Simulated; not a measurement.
## Two runs on GeSe

System: GeSe (Immm, 2 atoms in the cell).
Method of run A: DFT, PBE, plane waves, PAW, no spin polarisation.

The structure was built on a prototype by a generator. The geometry comes from this level: r2SCAN (a point of a series of strains). Text and figures count atoms from 1; the logs count them from 0 in places.

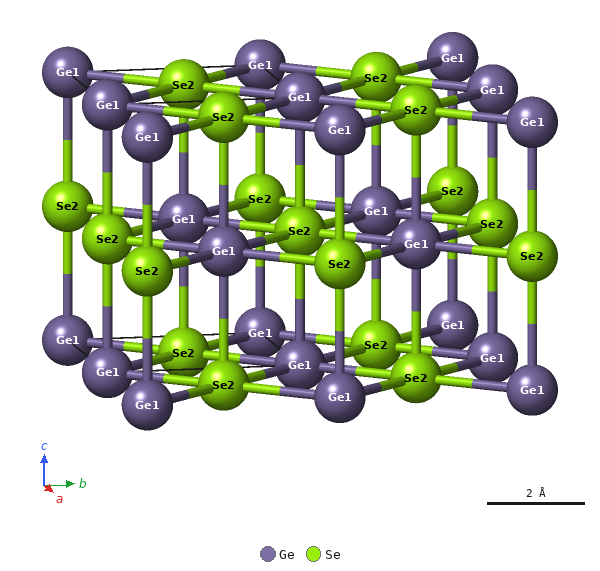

Figure 1. The structure (ball-and-stick view of the cell 2 times as large as that of the calculation, set on its symmetry axes, repeated 2 × 2 × 1, seen slightly off an axis; atoms are numbered from 1 in the order of the input). Near neighbours in the crystal (not all of them lie inside the picture): Ge has 6 Se at 2.81 Å; Se has 6 Ge at 2.81 Å.

### The input, run A
```yaml
crystal:
  lattice:
    - [0.0676019181, 2.8108905636, 2.8108905636]
    - [2.8108905636, 0.0676019181, 2.8108905636]
    - [2.8784924816, 2.8784924816, -1.0e-10]
  atoms:
    - { symbol: Ge, position: [0.0, 0.0, 0.0] }
    - { symbol: Se, position: [0.5, 0.5, 0.5] }
kpoints:
  mp_grid: { grid: [8, 8, 8] }
  band_path:
    path:
      - [0.0, 0.0, 0.0]
      - [0.5, 0.0, 0.5]
      - [0.625, 0.25, 0.625]
      - [0.375, 0.375, 0.75]
      - [0.5, 0.5, 0.5]
      - [0.5, 0.25, 0.75]
    npoints: 1
hamiltonian:
  xc: pbe
scf:
  occupations: { method: fermi_dirac, width: 0.02 }
  n_extra_bands: 4
output:
  forces: true
  stress: true
  eigenvalues: true
```

Command:
```bash
dft run input.yaml --threads 4 --pin off --max-ram 3686MiB --backend cpu --events-out ev --progress --plain --runs-dir out
```

Hardware: 4 threads of an x86-64 CPU, shared host.

### Output, shortened to warnings, some set-up lines, iterations and results (run A)
```
Basis set: ecut = 420 eV, 881 PW (Γ), exchange–correlation on 54×54×60 points (8 copies of the dense FFT grid, shifted against one another)
Symmetry: 8 space group operations
k-points: 95 of 512
Initial density: superposition of atomic densities (neutral atoms: chi_scale 0, normalization atom), corrected by the library's trained network
[...]
SCF iter   1: F=—  HF=-9764.478700 eV  |F-HF|=—  |Δ(HF+E_count)|=         —  Δρ=2.01e-3  dr2=2.77e-3  ethr=1.77e-3  ⟨swp⟩=6.0  Hψ=8086  notcnv=0
SCF iter   2: F=—  HF=-9764.478123 eV  |F-HF|=—  |Δ(HF+E_count)|=   5.76e-4  Δρ=9.73e-4  dr2=5.76e-4  ethr=9.24e-6  ⟨swp⟩=2.6  Hψ=4152  notcnv=0
SCF iter   3: F=—  HF=-9764.478061 eV  |F-HF|=—  |Δ(HF+E_count)|=   6.19e-5  Δρ=3.47e-4  dr2=5.67e-5  ethr=1.92e-6  ⟨swp⟩=2.0  Hψ=3023  notcnv=0
SCF iter   4: F=—  HF=-9764.478037 eV  |F-HF|=—  |Δ(HF+E_count)|=   2.48e-5  Δρ=9.35e-5  dr2=3.50e-6  ethr=1.89e-7  ⟨swp⟩=2.0  Hψ=2770  notcnv=0
SCF iter   5: F=-9764.478037 eV  HF=-9764.478036 eV  |F-HF|=1.43e-7  |Δ(HF+E_count)|=   3.21e-7  Δρ=2.20e-5  dr2=9.31e-8  ethr=1.17e-8  ⟨swp⟩=2.0  Hψ=3230  notcnv=0
SCF iter   6: F=-9764.478037 eV  HF=-9764.478037 eV  |F-HF|=2.37e-8  |Δ(HF+E_count)|=   1.79e-7  Δρ=6.76e-6  dr2=9.77e-9  ethr=3.10e-10  ⟨swp⟩=3.0  Hψ=6680  notcnv=0
SCF 1 converged in 6 iterations: F = -9764.478037 eV  dr2 = 9.77e-9
NSCF: frozen V_eff on 6 k-points
SCF converged after 6 iterations
Free energy (F): -9764.478037 eV
Harris-Foulkes:  -9764.478037 eV  (|F-HF|=2.37e-8)
Internal energy: -9764.477976 eV  (E = F + TS)
E sigma→0 (E₀):  -9764.478006 eV
Entropy (-TS):   -0.000060 eV (-0.030 meV/atom)
Fermi energy:    9.722245 eV
--- Per-component energies (eV) ---
  E_band       = -504.843897
  E_kinetic    = 227.406197
  E_local      = -4544.246831  (includes V_loc(G=0)·N_el)
  E_nonlocal   = -182.169478
  E_hartree    = 2119.966331
  E_xc         = -179.619131
  E_vxc        = -162.333519  (∫ρ·V_xc dr)
  E_paw        = -3925.442021  (= ΣΔE_a)
  E_vpaw       = -83.439808  (= ΣTr[D̂ρ^β])
  E_aug_tail   = -0.000293  (compensation charges beyond the density's cutoff)
  E_ewald      = -3280.372750
  E_smearing   = -0.000060  (= −TS)
  E_closure    = 0.000000  (closes the sum)
  Σ components = -9764.478037   (vs F -9764.478037, Δ=0.00e0)
--- Forces (eV/Å), atoms counted from 1 ---
  atom   1  Ge     0.00000000    -0.00000000     0.00000000
  atom   2  Se     0.00000000     0.00000000    -0.00000000
  max |Σ_I F_I| component: 3.16e-30 eV/Å
--- Stress (GPa, compression-positive) ---
        1.412273      -1.302226       0.000000
       -1.302226       1.412273       0.000000
        0.000000       0.000000       1.291024
  P = ⅓ Tr σ = 1.3719 GPa (13.719 kbar)
```

Run B used a changed input.

### The two runs side by side

```tsv
quantity	run A	run B
outcome	converged	converged
free energy per atom (eV)	−4882.2390	−4890.6480
gap on the mesh (eV)	0.00	0.00
pressure (GPa)	1.37	−0.01
largest force (eV/Å)	0.000	0.000
SCF iterations	6	6
irreducible k-points	95	95
plane waves at Γ	881	1127
wall time (shared host)	3.5 s	7.1 s
```

What was changed in the input?

The change (lines with − go, lines with + come):
```diff
-  xc: pbe
+  xc: r2scan
```

The total energies belong to different methods, so their difference says nothing on which is more stable or more accurate. The pressure goes from 1.37 to −0.01 GPa. The functional changes from PBE to r2SCAN. The number of SCF iterations is the same. The default cutoff goes from 420 to 500 eV with the change. The plane waves at Γ go from 881 to 1127.

### Output, shortened to warnings, some set-up lines, iterations and results (run B)
```
Basis set: ecut = 500 eV, 1127 PW (Γ), exchange–correlation on 120×120×120 points (64 copies of the dense FFT grid, shifted against one another)
Symmetry: 8 space group operations
k-points: 95 of 512
Initial density: superposition of atomic densities (neutral atoms: chi_scale 0, normalization atom), corrected by the library's trained network
[...]
SCF iter   1: F=—  HF=-9781.286916 eV  |F-HF|=—  |Δ(HF+E_count)|=         —  Δρ=5.44e-3  dr2=1.42e-2  dr2_τ=2.07e-3  ethr=1.77e-3  ⟨swp⟩=6.0  Hψ=8150  notcnv=0
SCF iter   2: F=—  HF=-9781.295643 eV  |F-HF|=—  |Δ(HF+E_count)|=   8.73e-3  Δρ=1.60e-3  dr2=7.00e-4  dr2_τ=1.63e-4  ethr=4.75e-5  ⟨swp⟩=2.7  Hψ=4543  notcnv=0
SCF iter   3: F=—  HF=-9781.295905 eV  |F-HF|=—  |Δ(HF+E_count)|=   2.62e-4  Δρ=7.75e-4  dr2=2.10e-4  dr2_τ=5.19e-6  ethr=2.33e-6  ⟨swp⟩=2.0  Hψ=3563  notcnv=0
SCF iter   4: F=—  HF=-9781.296009 eV  |F-HF|=—  |Δ(HF+E_count)|=   1.04e-4  Δρ=2.78e-4  dr2=4.25e-5  dr2_τ=1.68e-6  ethr=7.01e-7  ⟨swp⟩=2.0  Hψ=2637  notcnv=0
SCF iter   5: F=—  HF=-9781.295992 eV  |F-HF|=—  |Δ(HF+E_count)|=   1.69e-5  Δρ=4.68e-5  dr2=8.60e-7  dr2_τ=2.27e-8  ethr=1.42e-7  ⟨swp⟩=2.0  Hψ=2741  notcnv=0
SCF iter   6: F=-9781.295992 eV  HF=-9781.295992 eV  |F-HF|=1.58e-8  |Δ(HF+E_count)|=   1.89e-7  Δρ=1.10e-5  dr2=7.16e-8  dr2_τ=1.55e-9  ethr=3.33e-10  ⟨swp⟩=5.6  Hψ=8202  …
SCF 1 converged in 6 iterations: F = -9781.295992 eV  dr2 = 7.16e-8
NSCF: frozen V_eff on 6 k-points
SCF converged after 6 iterations
Free energy (F): -9781.295992 eV
Harris-Foulkes:  -9781.295992 eV  (|F-HF|=1.58e-8)
Internal energy: -9781.295987 eV  (E = F + TS)
E sigma→0 (E₀):  -9781.295989 eV
Entropy (-TS):   -0.000006 eV (-0.003 meV/atom)
Fermi energy:    9.753925 eV
--- Per-component energies (eV) ---
  E_band       = -527.981720
  E_kinetic    = 227.107224
  E_local      = -4546.167590  (includes V_loc(G=0)·N_el)
  E_nonlocal   = -180.602211
  E_hartree    = 2121.636095
  E_xc         = -166.892322
  E_vxc        = -173.125914  (∫ρ·V_xc dr)
  E_paw        = -3953.153698  (= ΣΔE_a)
  E_vpaw       = -107.583216  (= ΣTr[D̂ρ^β])
  E_aug_tail   = -0.000198  (compensation charges beyond the density's cutoff)
  E_vtau       = 9.119251  (kinetic-family band-sum trace: ∫τ·v_τ [+ j·A + Jᵃ·Aᵃ] dr)
  E_ewald      = -3280.372750
  E_core_change = -2.850536  (= ΣΔE_core)
  E_smearing   = -0.000006  (= −TS)
  E_closure    = -0.000000  (closes the sum)
  Σ components = -9781.295992   (vs F -9781.295992, Δ=0.00e0)
--- Forces (eV/Å), atoms counted from 1 ---
  atom   1  Ge     0.00000000    -0.00000000     0.00000000
  atom   2  Se     0.00000000     0.00000000     0.00000000
  max |Σ_I F_I| component: 4.73e-30 eV/Å
--- Stress (GPa, compression-positive) ---
        0.046152      -1.409126       0.000000
       -1.409126       0.046152       0.000000
        0.000000       0.000000      -0.113279
  P = ⅓ Tr σ = -0.0070 GPa (-0.070 kbar)
```
